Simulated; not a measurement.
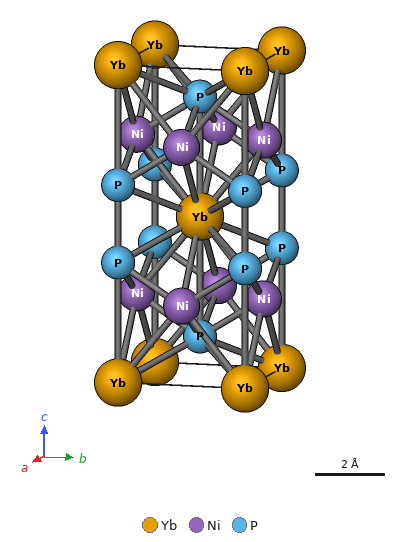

*The structure as given in the input (ball-and-stick view of the cell 2 times as large as that of the calculation, set on its symmetry axes, seen slightly off an axis). An atom can appear more than once, as a periodic image.*

## Run report: YbNi₂P₂, single-point calculation (part 1 of 3)

The run: single-point calculation of YbNi₂P₂ (I4/mmm, 5 atoms in the cell). Method and program: DFT PBE, scalar-relativistic, plane waves, PAW, spin-polarised.

The structure was built on a prototype by a generator; it need not be a known phase. It belongs to a series of runs on one base structure; here: started with a moment on Ce or Yb.

**Input file**
```yaml
crystal:
  lattice:
    - [-1.9315142131, 1.9315142131, 4.7010702241]
    - [1.9315142131, -1.9315142131, 4.7010702241]
    - [1.9315142131, 1.9315142131, -4.7010702241]
  atoms:
    - { symbol: Yb, position: [0.0, 0.0, 0.0], spin: 1.0 }
    - { symbol: Ni, position: [0.75, 0.25, 0.5], spin: 0.8 }
    - { symbol: Ni, position: [0.25, 0.75, 0.5], spin: 0.8 }
    - { symbol: P, position: [0.377754494, 0.377754494, 0.0] }
    - { symbol: P, position: [0.622245506, 0.622245506, 0.0] }
basis:
  ecutwfc: 420
kpoints:
  mp_grid: { grid: [6, 6, 6] }
hamiltonian:
  xc: pbe
scf:
  occupations: { method: gaussian, width: 0.1 }
  lower_state_search: "off"
output:
  forces: true
  stress: true
  eigenvalues: true
  populations: true
  hubbard: { sites: [{ species: Yb, l: f }] }
magnetization:
  spin_polarized: true
```

Machine: 8 threads of AMD EPYC (Zen 5), 32 GiB of memory available, shared host.

Launched with:
```bash
dft run input.yaml --threads 8 --pin off --max-ram 14336MiB --backend cpu --events-out ev --progress --plain --runs-dir out
```

**The program's output**
```
Yb: projections on atomic orbitals take those of the free atom [Kr 4d10] 4f14 5s2 5p6 5d0 6s2, of charge +0.00 (hamiltonian.pseudopotentials.projection_atoms); the dataset's partial waves leave at most 1.5e-4 of an orbital's norm unspanned inside its sphere
Engine: dft, x86_64-unknown-linux-gnu
Pseudopotentials: kind: paw
Pseudopotential: Yb, paw, valence charge 24, recommended cutoff 420 eV (normal), Yb.paw
Pseudopotential: Ni, paw, valence charge 18, recommended cutoff 420 eV (normal), Ni.paw
Pseudopotential: P, paw, valence charge 5, recommended cutoff 420 eV (normal), P.paw
Functional definition: PBE
  parameter kappa = 0.804
  parameter beta = 0.06672455060314922
  exchange = pbe_x(kappa = kappa, mu = beta*pi^2/3)
  correlation = pbe_c(beta = beta)
Crystal: 5 atoms, lattice volume = 70.154 Å³
Basis set: ecut = 420 eV, 1371 PW (Γ), exchange–correlation on 80×80×80 points (8 copies of the dense FFT grid, shifted against one another)
Bands: 44, of which v1, the nominal top of the filled ones, is band 35 counted from 1 (34 counted from 0)
Symmetry: 16 space group operations
Space group: I4/mmm (ITA 139), of the structure as read, at distance tolerance 4.1e-5 Å
Magnetic group: BNS 139.531 (UNI 1191), of the structure as read, at distance tolerance 4.1e-5 Å
k-points: 30 of 216
Non-local potential: Yb, projectors of the file, l = 0: 3, l = 1: 2, l = 2: 2, l = 3: 3
Non-local potential: Ni, projectors of the file, l = 0: 3, l = 1: 2, l = 2: 3, l = 3: 1
Non-local potential: P, projectors of the file, l = 0: 2, l = 1: 2, l = 2: 2
PAW form: soft (Blöchl's): semilocal exchange-correlation on the pseudo side does not see the compensation charge
PAW one-centre angular grid: Yb, 590 points (default); XC on 64 Gauss nodes
PAW one-centre angular grid: Ni, 590 points (default); XC on 64 Gauss nodes
PAW one-centre angular grid: P, 110 points (default); XC on 64 Gauss nodes
Initial density: superposition of atomic densities (chi_scale 0.1, normalization cell)
Starting moments: Σ|m| = 2.6 μB on 3 of 5 sites
Initial wavefunctions: pseudopotential atomic-orbital guess
Functional: x = pbe(κ = 0.804, μ = 0.2195149727645171), c = pbe(β = 0.06672455060314922)
```

Run time: the PBE single point behind this (5 atoms in its input) took 2.1 s of wall time on 8 threads of AMD EPYC 9R45 (Zen 5). The machine was shared with other jobs. The program was a development build.
